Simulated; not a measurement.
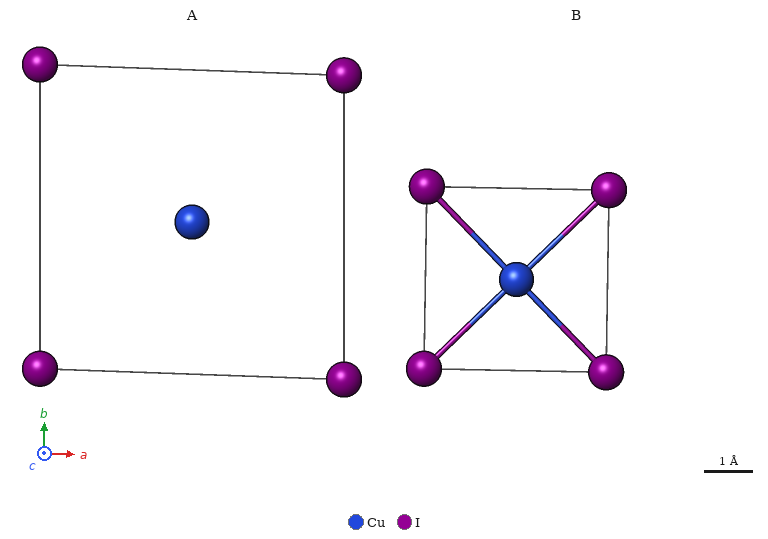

Two geometries of a free-standing layer of CuI (a generated structure, set up in Cmmm) (coarse preliminary run), drawn at one scale. One is the start of a relaxation, the other its converged end. The picture is a ball-and-stick view of the cell of the calculation, outlined in the plane, without the vacuum, seen along the c axis.

These are results of DFT PBE, scalar-relativistic, plane waves, PAW, not measurements. Settings: plane-wave cutoff 420 eV; k-point mesh 4 × 4 × 1; occupations gaussian; smearing width 0.1 eV; collinear spin; cell and atoms relaxed; force threshold 0.04 eV/Å; at most 70 steps.

Which one is relaxed?

Structure B is the relaxed one. The atoms keep their places relative to the cell and the layer's centre (all moves are under 0.005 Å). In the plane the drawn cell goes a 6.409 → 3.838 Å (−40.1 %), b 6.409 → 3.838 Å (−40.1 %). Among the contacts that change: Cu–I 4.612 → 2.719 Å, Cu–I 4.451 → 2.709 Å. New near contacts form, among them: Cu–I (4.45 → 2.71 Å), Cu–I (4.61 → 2.72 Å). The energy falls by 1740 meV per atom in 17 accepted moves (21 points after the start). All forces vanish by symmetry, so only the cell relaxes. The line search rejected the trial steps at points 17, 19 of the run, counted from 0. The SCF was repeated twice at an unchanged geometry on a basis and grid sized afresh for the cell, which shifted the energy by 2.3 meV per atom at most. The program noted that the starting moments weren't kept, and that it reset the height of the cell. The run took 7.7 min on 1 thread of Arm Neoverse V2 (shared host), peak memory 1.1 GiB.
